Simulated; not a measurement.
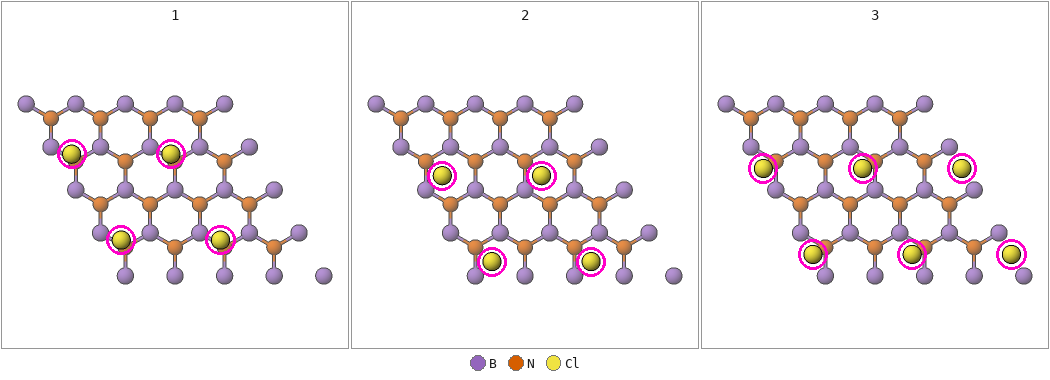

Cl on a two-dimensional sheet of BN of the honeycomb type (8 atoms of substrate and one adsorbate in a 2 × 2 cell). 
- Cl is moved over the surface cell; relaxed at each place: the height of the adsorbate's atoms; substrate rigid; the origin of the map has the adsorbate above B1.
- Places are given modulo a cell vector. The map is drawn in real space over the plane of the surface.
- The scan uses a 6 × 6 grid; 10 points were computed and 26 follow by symmetry.
- Places are given in fractions of the 1 × 1 surface cell.
- All energies are given in meV relative to the lowest grid point.
- Theory: DFT PBE+D3(BJ), scalar-relativistic, plane waves, PAW. Settings: cutoff 420 eV, k-mesh 6×6×1, gaussian smearing 0.05 eV, spin-polarised.

The numbered pictures are structures from this grid. Rings mark the moved atoms.

Q: Rank them by energy, lowest first.

A: 1, at (2/6, 5/6) of the cell vectors [nearest 1 N at 2.60 Å]: 22 meV; 3, at (0/6, 3/6) of the cell vectors [nearest 1 N at 2.71 Å]: 77 meV; 2, at (3/6, 2/6) of the cell vectors [nearest 1 B at 2.97 Å and 1 N at 2.97 Å]: 167 meV.

The map, with the structures marked:

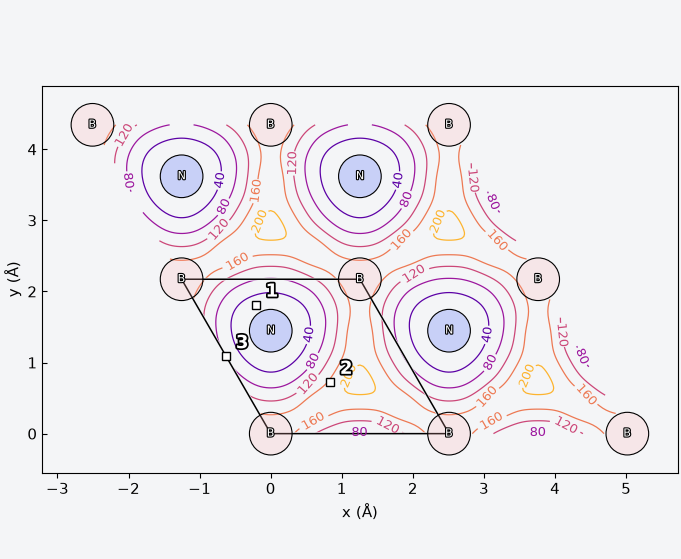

In the figure: contour lines labelled in meV, labelled circles for the atoms of the top layer, the outline of one cell of the 2 × 2 shown. Between grid points the surface is interpolated.

PAW datasets: the set soft_1.

Time and hardware: the run behind this (9 atoms in its input) needed 26 min (wall time) on one thread of Arm Neoverse V1. Command: `dft run input.yaml --threads 1 --pin off --max-ram 3072MiB --backend cpu --events-out ev --progress --plain --runs-dir out`. The host was shared with other jobs. The program was a development build.
